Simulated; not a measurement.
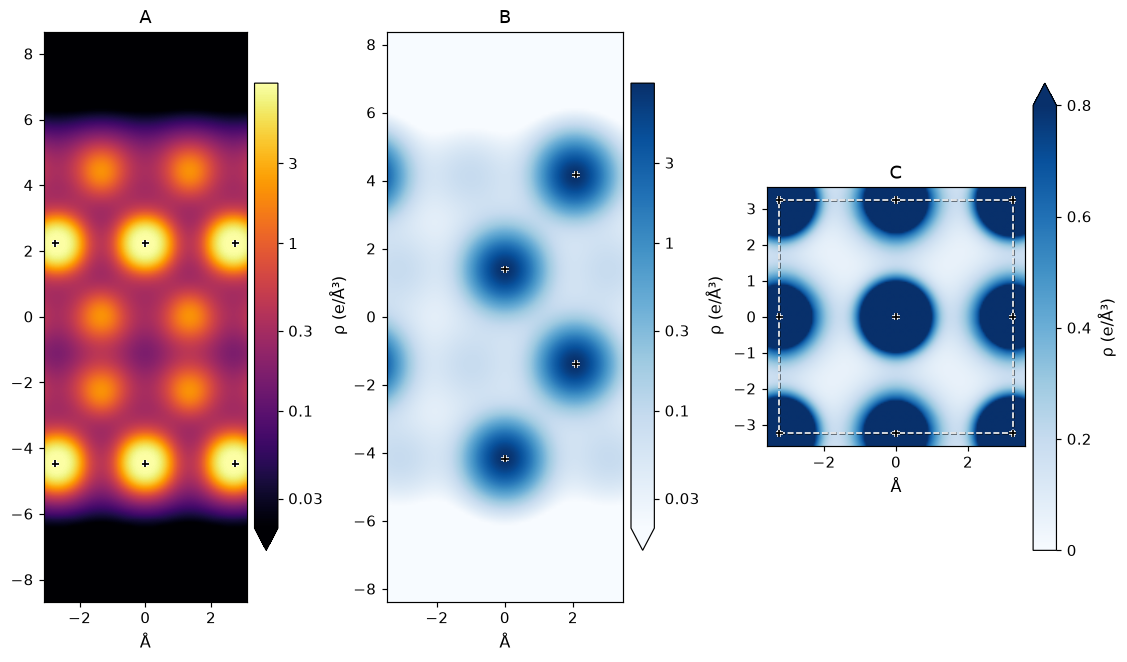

The valence electron density of 3 systems, each on a plane through atoms (crosses mark nuclei in the plane).

These are results of DFT PBE, scalar-relativistic, plane waves, PAW, not measurements.

System 1: Tl (slab), the (110) plane of the calculation cell, a cut from vacuum to vacuum. 

```cif
data_structure
_symmetry_space_group_name_H-M 'P 1'
_symmetry_Int_Tables_number 1
_cell_length_a 3.6124
_cell_length_b 3.6124
_cell_length_c 23.3479
_cell_angle_alpha 90.000
_cell_angle_beta 90.000
_cell_angle_gamma 120.000
_cell_volume 263.86
loop_
_atom_site_label
_atom_site_type_symbol
_atom_site_fract_x
_atom_site_fract_y
_atom_site_fract_z
_atom_site_occupancy
Tl1 Tl 0.33333 0.66667 0.32123 1
Tl2 Tl 0.66667 0.33333 0.44041 1
Tl3 Tl 0.33333 0.66667 0.55959 1
Tl4 Tl 0.66667 0.33333 0.67877 1
```

System 2: LaTe, the (010) plane of the conventional cell. Space group Fm-3m; a generated structure, not necessarily the stable one; built by placing these elements on a known structure type; computed without spin polarisation.

System 3: Ir (slab), the (100) plane of the calculation cell, a cut from vacuum to vacuum. Not relaxed (largest force component 0.5 eV/Å); computed without spin polarisation.

```yaml
crystal:
  lattice:
    - [2.73697, 0.00000, 0.00000]
    - [-1.36848, 2.37028, 0.00000]
    - [0.00000, 0.00000, 23.93890]
  atoms:
    - { symbol: Ir, position: [0.66667, 0.33333, 0.31330] }
    - { symbol: Ir, position: [0.33333, 0.66667, 0.40665] }
    - { symbol: Ir, position: [0.00000, 0.00000, 0.50000] }
    - { symbol: Ir, position: [0.66667, 0.33333, 0.59335] }
    - { symbol: Ir, position: [0.33333, 0.66667, 0.68670] }
```

Match each panel to its system.

Answer. Panel A is system 3, Ir: the plane holds Ir. Ir–Ir (2.74 Å): the density is about 0.43 e/Å³ at the midpoint. Panel B is system 1, Tl: the plane holds Tl. Tl–Tl (3.48 Å): ρ is about 0.11 e/Å³ halfway. Panel C is system 2, LaTe: the plane holds La and Te. La–Te (3.24 Å): ρ is about 0.19 e/Å³ halfway.

Wall time of the runs: PBE single point (2 runs, 4 to 5 atoms), 7.7 to 13 s each; PBE cell relaxation (2 atoms), 16 s. They ran on 2 threads of Arm Neoverse V1. Launch command: `dft run input.yaml --threads 2 --pin off --max-ram 5632MiB --backend cpu --events-out ev --progress --plain --runs-dir out`. The times give a sense of scale, and aren't a controlled comparison. The hosts were shared with other jobs. The program was a development build.
